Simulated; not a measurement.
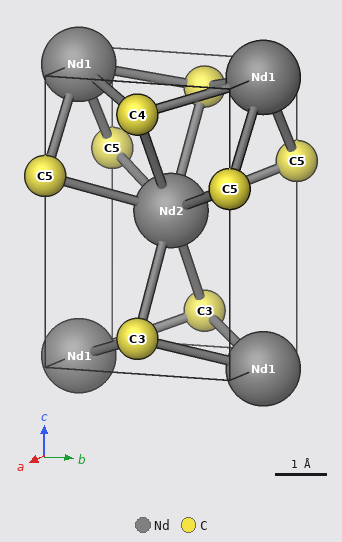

Figure 1. The input geometry (ball-and-stick view of the cell of the calculation, seen slightly off an axis; atoms are numbered from 1 in the order of the input).

Geometry relaxation of Nd2C3 (part 1 of 2)

- system: Nd2C3 (Pmm2, 5 atoms in the cell)
- method: DFT PBE, scalar-relativistic, plane waves, PAW; 4f electrons in the core of a trivalent norm-conserving potential, no spin polarisation

The structure was made by a generator, so it may or may not be a known phase. Figures and captions count atoms from 1; the log counts them from 0 in places.

### What the program printed
```
Nd: read from a norm-conserving record beside PAW files; such a site has no one-centre terms, and under a hybrid no exact exchange with its core (scaled_semilocal), whatever hamiltonian.pseudopotentials.frozen_core_exchange says
Engine: dft, aarch64-unknown-linux-gnu
Pseudopotentials: kind: paw
Pseudopotential: Nd, nc, valence charge 11, recommended cutoff 653.07327 eV (normal), [file]
Pseudopotential: C, paw, valence charge 4, recommended cutoff 420 eV (normal), C.paw
Functional definition: PBE
  parameter kappa = 0.804
  parameter beta = 0.06672455060314922
  exchange = pbe_x(kappa = kappa, mu = beta*pi^2/3)
  correlation = pbe_c(beta = beta)
Crystal: 5 atoms, lattice volume = 78.556 Å³
Basis set: ecut = 660 eV, 3035 PW (Γ), exchange–correlation on 60×72×100 points (8 copies of the dense FFT grid, shifted against one another)
Bands: 22, of which v1, the nominal top of the filled ones, is band 17 counted from 1 (16 counted from 0)
Symmetry: 4 space group operations
Space group: Pmm2 (ITA 25), of the structure as read, at distance tolerance 4.3e-5 Å
k-points: 210 of 960 (time reversal used)
Non-local potential: Nd, projectors of the file, l = 0: 2, l = 1: 2, l = 2: 2, l = 3: 1
Non-local potential: C, projectors of the file, l = 0: 2, l = 1: 2, l = 2: 1
PAW form: soft (Blöchl's): semilocal exchange-correlation on the pseudo side does not see the compensation charge
PAW one-centre angular grid: C, 110 points (default); XC on 64 Gauss nodes
Initial density: superposition of atomic densities (chi_scale 0.1, normalization cell, long waves kept (reshape's long-wave potential 0.03 eV rms))
Initial wavefunctions: pseudopotential atomic-orbital guess
Functional: x = pbe(κ = 0.804, μ = 0.2195149727645171), c = pbe(β = 0.06672455060314922)
SCF iter   1: F=—  HF=-2831.575090 eV  |F-HF|=—  |Δ(HF+E_count)|=         —  Δρ=5.13e-2  dr2=2.72e0  ethr=3.10e-3  ⟨swp⟩=5.0  Hψ=19912  notcnv=0
preconditioner: auto → Kerker (q_TF=auto, 2.373 Å⁻¹)  [metal: Δε(μ)=0.002 eV  Ē_g=13.069 eV  σ=0.100 eV  W_gap=0.01  n_scr=16 (ndim 8)  ℏωp=22.9 eV  f_vac=0.000  D(μ)=1.74/eV (n_scr^D=10)]
SCF iter   2: F=—  HF=-2831.194116 eV  |F-HF|=—  |Δ(HF+E_count)|=   3.81e-1  Δρ=2.59e-2  dr2=5.33e-1  ethr=3.10e-3  ⟨swp⟩=2.6  Hψ=8706  notcnv=0  defer=112
SCF iter   3: F=—  HF=-2831.112403 eV  |F-HF|=—  |Δ(HF+E_count)|=   8.17e-2  Δρ=1.04e-2  dr2=2.05e-1  ethr=1.57e-3  ⟨swp⟩=2.2  Hψ=7236  notcnv=0  defer=133
SCF iter   4: F=—  HF=-2831.086887 eV  |F-HF|=—  |Δ(HF+E_count)|=   2.55e-2  Δρ=3.41e-3  dr2=2.27e-2  ethr=6.03e-4  ⟨swp⟩=1.9  Hψ=5025  notcnv=0  defer=133
SCF iter   5: F=—  HF=-2831.084789 eV  |F-HF|=—  |Δ(HF+E_count)|=   2.10e-3  Δρ=1.46e-3  dr2=4.72e-3  ethr=6.69e-5  ⟨swp⟩=2.8  Hψ=8504  notcnv=0  defer=121
SCF iter   6: F=—  HF=-2831.084519 eV  |F-HF|=—  |Δ(HF+E_count)|=   2.71e-4  Δρ=7.59e-4  dr2=6.03e-4  ethr=1.39e-5  ⟨swp⟩=2.1  Hψ=6188  notcnv=0  defer=121
SCF iter   7: F=—  HF=-2831.084443 eV  |F-HF|=—  |Δ(HF+E_count)|=   7.54e-5  Δρ=2.05e-4  dr2=7.38e-5  ethr=1.77e-6  ⟨swp⟩=2.0  Hψ=6392  notcnv=0  defer=121
SCF iter   8: F=—  HF=-2831.084467 eV  |F-HF|=—  |Δ(HF+E_count)|=   2.41e-5  Δρ=4.26e-5  dr2=2.65e-6  ethr=2.17e-7  ⟨swp⟩=2.3  Hψ=6596  notcnv=0  defer=121
SCF iter   9: F=—  HF=-2831.084467 eV  |F-HF|=—  |Δ(HF+E_count)|=   1.05e-7  Δρ=1.03e-5  dr2=1.19e-7  ethr=7.81e-9  ⟨swp⟩=2.8  Hψ=8129  notcnv=0  defer=121
SCF iter  10: F=-2831.084467 eV  HF=-2831.084467 eV  |F-HF|=2.46e-9  |Δ(HF+E_count)|=   2.48e-8  Δρ=3.13e-6  dr2=9.69e-9  ethr=2.94e-10  ⟨swp⟩=13.5  Hψ=36149  notcnv=0
SCF 1 converged in 10 iterations: F = -2831.084467 eV  dr2 = 9.69e-9
  greatest PAW one-centre occupation: 0.685 electrons in one spin orbital (limit 2), on the C atom at site 4 (counted from 0), in its partial waves of l = 0
relax step   1: F+E_penalty+E_count = -2831.08446745 eV  Δ(F+E_penalty+E_count) = +0.000e0 eV  max|allowed force component| = 1.273e-1 eV/Å  Δτ_max = 0.0000 Å  P = +0.083 GPa  Ω = 78.556 Å³  (10 SCF iters, dr2 threshold 1.00e-7 eV, accepted)
Crystal: 5 atoms, lattice volume = 79.237 Å³
Basis set: ecut = 660 eV, 3031 PW (Γ), exchange–correlation on 60×72×100 points (8 copies of the dense FFT grid, shifted against one another)
Initial density: handed on by an earlier stage of this run
Initial wavefunctions: those handed on with the density
iter 1 solved again at ethr=7.17e-4 eV; its pass at ethr=3.10e-3 eV (dr2=2.44e-1 eV) is discarded
SCF iter   1: F=—  HF=-2831.098800 eV  |F-HF|=—  |Δ(HF+E_count)|=         —  Δρ=1.06e-2  dr2=2.53e-1  ethr=7.17e-4  ⟨swp⟩=1.0  Hψ=28722  notcnv=0
preconditioner: auto → Kerker (q_TF=auto, 2.369 Å⁻¹)  [metal: Δε(μ)=0.020 eV  Ē_g=12.919 eV  σ=0.100 eV  W_gap=0.11  n_scr=16 (ndim 8)  ℏωp=22.8 eV  f_vac=0.000  D(μ)=1.76/eV (n_scr^D=10)]
SCF iter   2: F=—  HF=-2831.065791 eV  |F-HF|=—  |Δ(HF+E_count)|=   3.30e-2  Δρ=3.28e-3  dr2=2.02e-2  ethr=7.17e-4  ⟨swp⟩=2.0  Hψ=6410  notcnv=0
SCF iter   3: F=—  HF=-2831.062379 eV  |F-HF|=—  |Δ(HF+E_count)|=   3.41e-3  Δρ=1.80e-3  dr2=9.22e-3  ethr=5.95e-5  ⟨swp⟩=1.9  Hψ=5234  notcnv=0
SCF iter   4: F=—  HF=-2831.060107 eV  |F-HF|=—  |Δ(HF+E_count)|=   2.27e-3  Δρ=6.66e-4  dr2=7.19e-4  ethr=2.71e-5  ⟨swp⟩=2.5  Hψ=7036  notcnv=0
SCF iter   5: F=—  HF=-2831.059983 eV  |F-HF|=—  |Δ(HF+E_count)|=   1.23e-4  Δρ=2.86e-4  dr2=7.24e-5  ethr=2.11e-6  ⟨swp⟩=2.0  Hψ=6359  notcnv=0
SCF iter   6: F=—  HF=-2831.060023 eV  |F-HF|=—  |Δ(HF+E_count)|=   3.91e-5  Δρ=7.35e-5  dr2=5.50e-6  ethr=2.13e-7  ⟨swp⟩=2.2  Hψ=7155  notcnv=0
SCF iter   7: F=—  HF=-2831.060023 eV  |F-HF|=—  |Δ(HF+E_count)|=   3.57e-7  Δρ=2.53e-5  dr2=7.81e-7  ethr=1.62e-8  ⟨swp⟩=2.2  Hψ=6880  notcnv=0
SCF iter   8: F=-2831.060023 eV  HF=-2831.060023 eV  |F-HF|=5.04e-9  |Δ(HF+E_count)|=   1.74e-7  Δρ=8.04e-6  dr2=7.98e-8  ethr=1.47e-9  ⟨swp⟩=11.7  Hψ=38974  notcnv=0
SCF 2 converged in 8 iterations: F = -2831.060023 eV  dr2 = 7.98e-8
  greatest PAW one-centre occupation: 0.686 electrons in one spin orbital (limit 2), on the C atom at site 3 (counted from 0), in its partial waves of l = 0
relax step   2: F+E_penalty+E_count = -2831.06002315 eV  Δ(F+E_penalty+E_count) = +2.444e-2 eV  max|allowed force component| = 7.075e-1 eV/Å  Δτ_max = 0.0699 Å  P = +0.766 GPa  Ω = 79.237 Å³  energy of the carried Pulay correction = -4.099e-5 eV  (8 SCF iters, dr2 threshold 5.00e-7 eV, rejected (line search))
Crystal: 5 atoms, lattice volume = 78.817 Å³
Basis set: ecut = 660 eV, 3039 PW (Γ), exchange–correlation on 60×72×100 points (8 copies of the dense FFT grid, shifted against one another)
iter 1 solved again at ethr=5.10e-4 eV; its pass at ethr=3.10e-3 eV (dr2=1.74e-1 eV) is discarded
SCF iter   1: F=—  HF=-2831.113046 eV  |F-HF|=—  |Δ(HF+E_count)|=         —  Δρ=8.68e-3  dr2=1.77e-1  ethr=5.10e-4  ⟨swp⟩=1.0  Hψ=28045  notcnv=0
preconditioner: auto → Kerker (q_TF=auto, 2.372 Å⁻¹)  [metal: Δε(μ)=0.015 eV  Ē_g=12.898 eV  σ=0.100 eV  W_gap=0.08  n_scr=16 (ndim 8)  ℏωp=22.9 eV  f_vac=0.000  D(μ)=2.49/eV (n_scr^D=16)]
SCF iter   2: F=—  HF=-2831.090801 eV  |F-HF|=—  |Δ(HF+E_count)|=   2.22e-2  Δρ=2.63e-3  dr2=1.36e-2  ethr=5.10e-4  ⟨swp⟩=2.0  Hψ=5827  notcnv=0
SCF iter   3: F=—  HF=-2831.088653 eV  |F-HF|=—  |Δ(HF+E_count)|=   2.15e-3  Δρ=1.42e-3  dr2=6.11e-3  ethr=4.01e-5  ⟨swp⟩=1.6  Hψ=5389  notcnv=0
SCF iter   4: F=—  HF=-2831.087212 eV  |F-HF|=—  |Δ(HF+E_count)|=   1.44e-3  Δρ=5.48e-4  dr2=6.52e-4  ethr=1.80e-5  ⟨swp⟩=2.9  Hψ=7452  notcnv=0
SCF iter   5: F=—  HF=-2831.087073 eV  |F-HF|=—  |Δ(HF+E_count)|=   1.39e-4  Δρ=2.32e-4  dr2=4.75e-5  ethr=1.92e-6  ⟨swp⟩=2.1  Hψ=6075  notcnv=0
SCF iter   6: F=—  HF=-2831.087111 eV  |F-HF|=—  |Δ(HF+E_count)|=   3.74e-5  Δρ=6.21e-5  dr2=3.92e-6  ethr=1.40e-7  ⟨swp⟩=2.1  Hψ=7340  notcnv=0
SCF iter   7: F=—  HF=-2831.087111 eV  |F-HF|=—  |Δ(HF+E_count)|=   3.74e-9  Δρ=2.12e-5  dr2=5.47e-7  ethr=1.15e-8  ⟨swp⟩=2.1  Hψ=6613  notcnv=0
SCF iter   8: F=—  HF=-2831.087111 eV  |F-HF|=—  |Δ(HF+E_count)|=   1.36e-7  Δρ=7.79e-6  dr2=1.05e-7  ethr=1.61e-9  ⟨swp⟩=2.5  Hψ=7452  notcnv=0
SCF iter   9: F=—  HF=-2831.087111 eV  |F-HF|=—  |Δ(HF+E_count)|=   4.10e-9  Δρ=2.05e-6  dr2=5.45e-9  ethr=3.08e-10  ⟨swp⟩=2.3  Hψ=5909  notcnv=0
SCF iter  10: F=—  HF=-2831.087111 eV  |F-HF|=—  |Δ(HF+E_count)|=   1.03e-9  Δρ=4.06e-7  dr2=1.66e-10  ethr=1.60e-11  ⟨swp⟩=2.2  Hψ=6771  notcnv=0
SCF iter  11: F=-2831.087111 eV  HF=-2831.087111 eV  |F-HF|=9.09e-12  |Δ(HF+E_count)|=  5.37e-11  Δρ=1.14e-7  dr2=1.61e-11  ethr=1.00e-12  ⟨swp⟩=7.1  Hψ=25317  notcnv=0
SCF 3 converged in 11 iterations: F = -2831.087111 eV  dr2 = 1.61e-11
relax step   3: F+E_penalty+E_count = -2831.08711059 eV  Δ(F+E_penalty+E_count) = -2.643e-3 eV  max|allowed force component| = 1.066e-1 eV/Å  Δτ_max = 0.0109 Å  P = +0.053 GPa  Ω = 78.817 Å³  energy of the carried Pulay correction = -1.573e-5 eV  (11 SCF iters, accepted)
Crystal: 5 atoms, lattice volume = 78.810 Å³
Basis set: ecut = 660 eV, 3023 PW (Γ), exchange–correlation on 60×72×100 points (8 copies of the dense FFT grid, shifted against one another)
iter 1 solved again at ethr=1.57e-5 eV; its pass at ethr=3.10e-3 eV (dr2=5.34e-3 eV) is discarded
SCF iter   1: F=—  HF=-2831.089369 eV  |F-HF|=—  |Δ(HF+E_count)|=         —  Δρ=2.15e-3  dr2=5.50e-3  ethr=1.57e-5  ⟨swp⟩=2.0  Hψ=27196  notcnv=0
preconditioner: auto → Kerker (q_TF=auto, 2.372 Å⁻¹)  [metal: Δε(μ)=0.011 eV  Ē_g=12.905 eV  σ=0.100 eV  W_gap=0.06  n_scr=16 (ndim 8)  ℏωp=22.9 eV  f_vac=0.000  D(μ)=2.07/eV (n_scr^D=16)]
SCF iter   2: F=—  HF=-2831.088578 eV  |F-HF|=—  |Δ(HF+E_count)|=   7.91e-4  Δρ=1.15e-3  dr2=1.61e-3  ethr=1.57e-5  ⟨swp⟩=1.0  Hψ=4620  notcnv=0
SCF iter   3: F=—  HF=-2831.088281 eV  |F-HF|=—  |Δ(HF+E_count)|=   2.97e-4  Δρ=3.21e-4  dr2=3.10e-4  ethr=4.72e-6  ⟨swp⟩=2.0  Hψ=6443  notcnv=0
SCF iter   4: F=—  HF=-2831.088275 eV  |F-HF|=—  |Δ(HF+E_count)|=   5.68e-6  Δρ=1.36e-4  dr2=2.22e-5  ethr=9.11e-7  ⟨swp⟩=2.0  Hψ=5155  notcnv=0
SCF iter   5: F=—  HF=-2831.088272 eV  |F-HF|=—  |Δ(HF+E_count)|=   3.04e-6  Δρ=6.28e-5  dr2=6.49e-6  ethr=6.53e-8  ⟨swp⟩=2.0  Hψ=6257  notcnv=0
SCF iter   6: F=—  HF=-2831.088271 eV  |F-HF|=—  |Δ(HF+E_count)|=   6.36e-7  Δρ=2.33e-5  dr2=6.49e-7  ethr=1.91e-8  ⟨swp⟩=2.1  Hψ=5980  notcnv=0
SCF iter   7: F=-2831.088271 eV  HF=-2831.088271 eV  |F-HF|=1.32e-8  |Δ(HF+E_count)|=   4.23e-8  Δρ=6.74e-6  dr2=5.85e-8  ethr=1.47e-9  ⟨swp⟩=11.4  Hψ=37676  notcnv=0
SCF 4 converged in 7 iterations: F = -2831.088271 eV  dr2 = 5.85e-8
relax step   4: F+E_penalty+E_count = -2831.08827122 eV  Δ(F+E_penalty+E_count) = -1.161e-3 eV  max|allowed force component| = 1.406e-1 eV/Å  Δτ_max = 0.0216 Å  P = +0.261 GPa  Ω = 78.810 Å³  energy of the carried Pulay correction = -1.531e-5 eV  (7 SCF iters, dr2 threshold 5.00e-7 eV, accepted)
Crystal: 5 atoms, lattice volume = 78.956 Å³
iter 1 solved again at ethr=6.79e-6 eV; its pass at ethr=3.10e-3 eV (dr2=2.31e-3 eV) is discarded
SCF iter   1: F=—  HF=-2831.089881 eV  |F-HF|=—  |Δ(HF+E_count)|=         —  Δρ=1.08e-3  dr2=2.23e-3  ethr=6.79e-6  ⟨swp⟩=2.1  Hψ=26743  notcnv=0
preconditioner: auto → Kerker (q_TF=auto, 2.371 Å⁻¹)  [metal: Δε(μ)=0.017 eV  Ē_g=12.901 eV  σ=0.100 eV  W_gap=0.10  n_scr=16 (ndim 8)  ℏωp=22.9 eV  f_vac=0.000  D(μ)=2.09/eV (n_scr^D=16)]
SCF iter   2: F=—  HF=-2831.089574 eV  |F-HF|=—  |Δ(HF+E_count)|=   3.08e-4  Δρ=4.57e-4  dr2=3.39e-4  ethr=6.56e-6  ⟨swp⟩=2.1  Hψ=5472  notcnv=0
SCF iter   3: F=—  HF=-2831.089551 eV  |F-HF|=—  |Δ(HF+E_count)|=   2.25e-5  Δρ=2.01e-4  dr2=9.91e-5  ethr=9.98e-7  ⟨swp⟩=2.4  Hψ=6419  notcnv=0
SCF iter   4: F=—  HF=-2831.089529 eV  |F-HF|=—  |Δ(HF+E_count)|=   2.26e-5  Δρ=6.50e-5  dr2=1.20e-5  ethr=2.92e-7  ⟨swp⟩=2.6  Hψ=7082  notcnv=0
SCF iter   5: F=—  HF=-2831.089526 eV  |F-HF|=—  |Δ(HF+E_count)|=   2.71e-6  Δρ=3.50e-5  dr2=1.58e-6  ethr=3.53e-8  ⟨swp⟩=2.3  Hψ=6397  notcnv=0
SCF iter   6: F=-2831.089526 eV  HF=-2831.089526 eV  |F-HF|=8.51e-8  |Δ(HF+E_count)|=   1.41e-7  Δρ=1.27e-5  dr2=2.16e-7  ethr=1.47e-9  ⟨swp⟩=11.4  Hψ=39361  notcnv=0
SCF 5 converged in 6 iterations: F = -2831.089526 eV  dr2 = 2.16e-7
relax step   5: F+E_penalty+E_count = -2831.08952574 eV  Δ(F+E_penalty+E_count) = -1.255e-3 eV  max|allowed force component| = 4.392e-2 eV/Å  Δτ_max = 0.0081 Å  P = +0.072 GPa  Ω = 78.956 Å³  energy of the carried Pulay correction = -2.414e-5 eV  (6 SCF iters, dr2 threshold 5.00e-7 eV, accepted)
Crystal: 5 atoms, lattice volume = 79.095 Å³
iter 1 solved again at ethr=1.16e-5 eV; its pass at ethr=3.10e-3 eV (dr2=3.95e-3 eV) is discarded
SCF iter   1: F=—  HF=-2831.090582 eV  |F-HF|=—  |Δ(HF+E_count)|=         —  Δρ=1.68e-3  dr2=3.97e-3  ethr=1.16e-5  ⟨swp⟩=2.3  Hψ=26492  notcnv=0
preconditioner: auto → Kerker (q_TF=auto, 2.370 Å⁻¹)  [metal: Δε(μ)=0.007 eV  Ē_g=12.891 eV  σ=0.100 eV  W_gap=0.04  n_scr=16 (ndim 8)  ℏωp=22.9 eV  f_vac=0.000  D(μ)=2.01/eV (n_scr^D=14)]
SCF iter   2: F=—  HF=-2831.090133 eV  |F-HF|=—  |Δ(HF+E_count)|=   4.50e-4  Δρ=8.80e-4  dr2=6.96e-4  ethr=1.16e-5  ⟨swp⟩=1.6  Hψ=4796  notcnv=0
SCF iter   3: F=—  HF=-2831.090022 eV  |F-HF|=—  |Δ(HF+E_count)|=   1.10e-4  Δρ=3.21e-4  dr2=2.15e-4  ethr=2.05e-6  ⟨swp⟩=1.8  Hψ=5425  notcnv=0
SCF iter   4: F=—  HF=-2831.089987 eV  |F-HF|=—  |Δ(HF+E_count)|=   3.52e-5  Δρ=9.06e-5  dr2=9.24e-6  ethr=6.33e-7  ⟨swp⟩=2.3  Hψ=6065  notcnv=0
SCF iter   5: F=—  HF=-2831.090024 eV  |F-HF|=—  |Δ(HF+E_count)|=   3.67e-5  Δρ=3.10e-5  dr2=9.94e-7  ethr=2.72e-8  ⟨swp⟩=2.4  Hψ=7467  notcnv=0
SCF iter   6: F=-2831.090024 eV  HF=-2831.090024 eV  |F-HF|=3.64e-8  |Δ(HF+E_count)|=   4.86e-8  Δρ=9.68e-6  dr2=9.50e-8  ethr=3.55e-10  ⟨swp⟩=8.9  Hψ=37488  notcnv=0
the search or the solves at the SCF's close seem to have found levels that the self-consistency loop had missed (the run counts 2). By its estimate they hold under 1e-12 electrons; where the run keeps them, the occupations were computed again with them
SCF 6 converged in 6 iterations: F = -2831.090024 eV  dr2 = 9.50e-8
relax step   6: F+E_penalty+E_count = -2831.09002364 eV  Δ(F+E_penalty+E_count) = -4.979e-4 eV  max|allowed force component| = 2.966e-2 eV/Å  Δτ_max = 0.0110 Å  P = +0.014 GPa  Ω = 79.095 Å³  energy of the carried Pulay correction = -3.245e-5 eV  (6 SCF iters, dr2 threshold 1.21e-7 eV, accepted)
Crystal: 5 atoms, lattice volume = 79.202 Å³
Basis set: ecut = 660 eV, 3047 PW (Γ), exchange–correlation on 60×72×100 points (8 copies of the dense FFT grid, shifted against one another)
iter 1 solved again at ethr=6.31e-7 eV; its pass at ethr=3.10e-3 eV (dr2=2.14e-4 eV) is discarded
SCF iter   1: F=—  HF=-2831.090032 eV  |F-HF|=—  |Δ(HF+E_count)|=         —  Δρ=3.71e-4  dr2=2.07e-4  ethr=6.31e-7  ⟨swp⟩=2.2  Hψ=26458  notcnv=0
preconditioner: auto → Kerker (q_TF=auto, 2.370 Å⁻¹)  [metal: Δε(μ)=0.006 eV  Ē_g=12.890 eV  σ=0.100 eV  W_gap=0.04  n_scr=16 (ndim 8)  ℏωp=22.9 eV  f_vac=0.000  D(μ)=2.03/eV (n_scr^D=14)]
SCF iter   2: F=—  HF=-2831.090007 eV  |F-HF|=—  |Δ(HF+E_count)|=   2.53e-5  Δρ=1.97e-4  dr2=4.34e-5  ethr=6.08e-7  ⟨swp⟩=1.2  Hψ=4663  notcnv=0
SCF iter   3: F=—  HF=-2831.090038 eV  |F-HF|=—  |Δ(HF+E_count)|=   3.15e-5  Δρ=6.02e-5  dr2=8.29e-6  ethr=1.28e-7  ⟨swp⟩=2.4  Hψ=6229  notcnv=0
SCF iter   4: F=—  HF=-2831.090037 eV  |F-HF|=—  |Δ(HF+E_count)|=   1.25e-6  Δρ=2.21e-5  dr2=7.52e-7  ethr=2.44e-8  ⟨swp⟩=2.4  Hψ=6710  notcnv=0
SCF iter   5: F=—  HF=-2831.090037 eV  |F-HF|=—  |Δ(HF+E_count)|=   7.94e-8  Δρ=1.12e-5  dr2=1.51e-7  ethr=2.21e-9  ⟨swp⟩=2.5  Hψ=6702  notcnv=0
SCF iter   6: F=-2831.090037 eV  HF=-2831.090037 eV  |F-HF|=4.70e-9  |Δ(HF+E_count)|=   1.01e-8  Δρ=3.29e-6  dr2=1.14e-8  ethr=1.62e-10  ⟨swp⟩=9.2  Hψ=32156  notcnv=0
SCF 7 converged in 6 iterations: F = -2831.090037 eV  dr2 = 1.14e-8
relax step   7: F+E_penalty+E_count = -2831.09003671 eV  Δ(F+E_penalty+E_count) = -1.307e-5 eV  max|allowed force component| = 1.578e-2 eV/Å  Δτ_max = 0.0026 Å  P = -0.055 GPa  Ω = 79.202 Å³  energy of the carried Pulay correction = -3.884e-5 eV  (6 SCF iters, dr2 threshold 5.50e-8 eV, accepted)
Crystal: 5 atoms, lattice volume = 79.149 Å³
iter 1 solved again at ethr=2.53e-8 eV; its pass at ethr=3.10e-3 eV (dr2=8.61e-6 eV) is discarded
SCF iter   1: F=—  HF=-2831.090018 eV  |F-HF|=—  |Δ(HF+E_count)|=         —  Δρ=7.31e-5  dr2=5.99e-6  ethr=2.53e-8  ⟨swp⟩=2.0  Hψ=27111  notcnv=0
preconditioner: auto → Kerker (q_TF=auto, 2.370 Å⁻¹)  [metal: Δε(μ)=0.008 eV  Ē_g=12.890 eV  σ=0.100 eV  W_gap=0.04  n_scr=16 (ndim 8)  ℏωp=22.9 eV  f_vac=0.000  D(μ)=2.04/eV (n_scr^D=14)]
SCF iter   2: F=—  HF=-2831.090054 eV  |F-HF|=—  |Δ(HF+E_count)|=   3.67e-5  Δρ=3.59e-5  dr2=9.99e-7  ethr=1.76e-8  ⟨swp⟩=2.1  Hψ=5265  notcnv=0
SCF iter   3: F=—  HF=-2831.090054 eV  |F-HF|=—  |Δ(HF+E_count)|=   1.10e-7  Δρ=1.26e-5  dr2=1.88e-7  ethr=2.94e-9  ⟨swp⟩=2.1  Hψ=6279  notcnv=0
SCF iter   4: F=—  HF=-2831.090054 eV  |F-HF|=—  |Δ(HF+E_count)|=   1.43e-8  Δρ=4.72e-6  dr2=2.52e-8  ethr=5.54e-10  ⟨swp⟩=2.4  Hψ=6979  notcnv=0
SCF iter   5: F=-2831.090054 eV  HF=-2831.090054 eV  |F-HF|=1.93e-9  |Δ(HF+E_count)|=   1.07e-9  Δρ=2.15e-6  dr2=5.22e-9  ethr=4.58e-11  ⟨swp⟩=8.5  Hψ=28958  notcnv=0
SCF 8 converged in 5 iterations: F = -2831.090054 eV  dr2 = 5.22e-9
relax step   8: F+E_penalty+E_count = -2831.09005429 eV  Δ(F+E_penalty+E_count) = -1.758e-5 eV  max|allowed force component| = 2.085e-3 eV/Å  Δτ_max = 0.0007 Å  P = -0.008 GPa  Ω = 79.149 Å³  energy of the carried Pulay correction = -3.569e-5 eV  (5 SCF iters, dr2 threshold 1.56e-8 eV, accepted)
Initial wavefunctions: pseudopotential atomic-orbital guess (no wavefunctions were taken with the density)
iter 1 solved again at ethr=9.05e-8 eV; its pass at ethr=3.10e-3 eV (dr2=3.08e-5 eV) is discarded
SCF iter   1: F=—  HF=-2831.090051 eV  |F-HF|=—  |Δ(HF+E_count)|=         —  Δρ=8.73e-6  dr2=9.49e-9  ethr=9.05e-8  ⟨swp⟩=4.2  Hψ=35560  notcnv=0
eigensolver tolerance schedule: the retry pair's looser diagonalisation over-reported the residual by 3243.72 of it (diagonalisation noise at 0.10 of the residual, at the tolerance the schedule requests for it); recorded, not acted on — ethr = c·dr2/N_el stays at c = 1.0e-1
preconditioner: auto → Kerker (q_TF=auto, 2.370 Å⁻¹)  [metal: Δε(μ)=0.007 eV  Ē_g=12.890 eV  σ=0.100 eV  W_gap=0.04  n_scr=16 (ndim 8)  ℏωp=22.9 eV  f_vac=0.000  D(μ)=2.03/eV (n_scr^D=14)]
SCF iter   2: F=—  HF=-2831.090088 eV  |F-HF|=—  |Δ(HF+E_count)|=   3.69e-5  Δρ=4.59e-6  dr2=2.71e-9  ethr=2.79e-11  ⟨swp⟩=3.3  Hψ=11238  notcnv=0
SCF iter   3: F=—  HF=-2831.090088 eV  |F-HF|=—  |Δ(HF+E_count)|=   1.31e-8  Δρ=1.52e-6  dr2=9.23e-10  ethr=7.98e-12  ⟨swp⟩=2.0  Hψ=6465  notcnv=0
SCF iter   4: F=—  HF=-2831.090088 eV  |F-HF|=—  |Δ(HF+E_count)|=   1.40e-9  Δρ=3.75e-7  dr2=1.40e-10  ethr=2.71e-12  ⟨swp⟩=2.1  Hψ=6433  notcnv=0
SCF iter   5: F=-2831.090088 eV  HF=-2831.090088 eV  |F-HF|=1.59e-11  |Δ(HF+E_count)|=  3.23e-11  Δρ=1.59e-7  dr2=3.24e-11  ethr=1.00e-12  ⟨swp⟩=7.7  Hψ=25616  notcnv=0
SCF 9 converged in 5 iterations: F = -2831.090088 eV  dr2 = 3.24e-11
relax step   9: F+E_penalty+E_count = -2831.09008765 eV  Δ(F+E_penalty+E_count) = -3.336e-5 eV  max|allowed force component| = 2.095e-3 eV/Å  Δτ_max = 0.0000 Å  P = -0.008 GPa  Ω = 79.149 Å³  stress off target by 9.75e-3 GPa  SCF on the basis re-selected at this cell (its energy is not comparable with the rows above)  (5 SCF iters)
```

The PBE cell relaxation behind this (5 atoms in its input) took 13 min (wall time) on one thread of Arm Neoverse V1, with a peak memory of 0.79 GiB. The command was `dft run input.yaml --threads 1 --pin off --max-ram 2560MiB --backend cpu --events-out ev --progress --plain --runs-dir out`. The host was shared with other jobs. The program was a development build.
